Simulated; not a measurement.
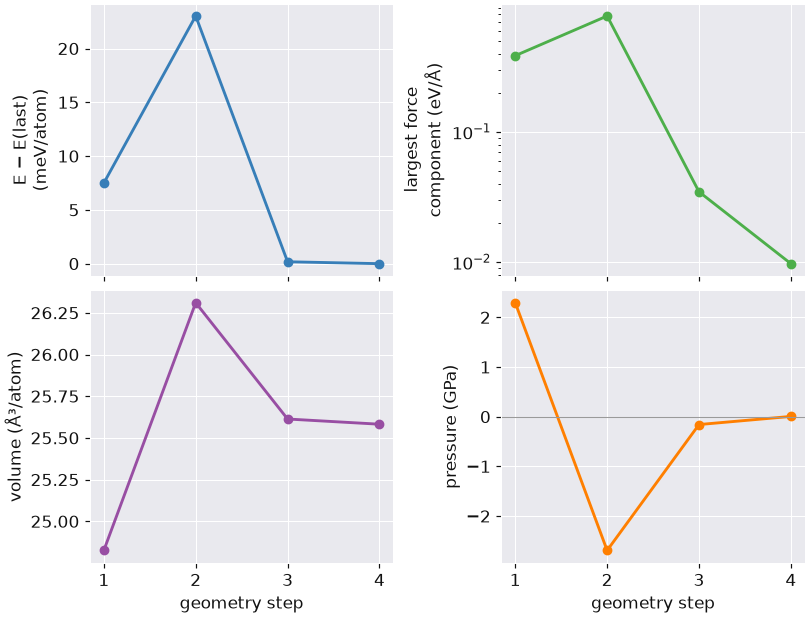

History of a geometry optimisation. Atoms and cell relax. A closing SCF on a freshly chosen basis isn't drawn.

```
crystal:
  lattice:
    - [4.093109, 0.0, 0.0]
    - [-2.046554, 3.544739, 0.0]
    - [-2.046554, 1.18158, 6.844237]
  atoms:
    - { symbol: "Y", position: [0.5, 0.5, 0.5] }
    - { symbol: Na, position: [0.0, 0.0, 0.0] }
    - { symbol: Se, position: [0.2426, 0.7574, 0.7278] }
    - { symbol: Se, position: [0.7574, 0.2426, 0.2722] }
  symmetry: { tolerance: 0.0003 }
kpoints:
  mp_grid: { grid: [5, 5, 5], shift: [0, 0, 0] }
magnetization:
  spin_polarized: false
scf:
  occupations: { method: fermi_dirac }
hamiltonian:
  pseudopotentials: { kind: paw }
  xc: r2scan
basis:
  ecutwfc: 500
output:
  forces: true
  stress: true
  eigenvalues: true
relax:
  max_steps: 40
  cell: {}
```

Run as:
```bash
dft run input.yaml --threads 1 --pin off --max-ram 2560MiB --backend cpu --events-out ev --progress --plain --runs-dir out
```

Q: How did it end, and what did it gain?

A: The optimisation met its thresholds at geometry 4, counting the start as the first. The energy fell by about 7.5 meV/atom from the first step to the last. Step 2 went uphill and was rejected by the line search. The largest force component goes from about 0.39 eV/Å at the start to 0.01 eV/Å at the end, with a peak of 0.78 eV/Å at step 2.

Q: What happens to the cell?

A: The volume grows from 24.8 to 25.6 Å³ per atom (+3 %), overshooting to 26.3 at step 2, as the pressure goes from 2.3 GPa to about 0 GPa. The start was compressed.

Time and hardware: the run behind this (4 atoms in its input) took 58 s of wall time on one thread of Arm Neoverse V1. The host was shared, and the program was a development build.
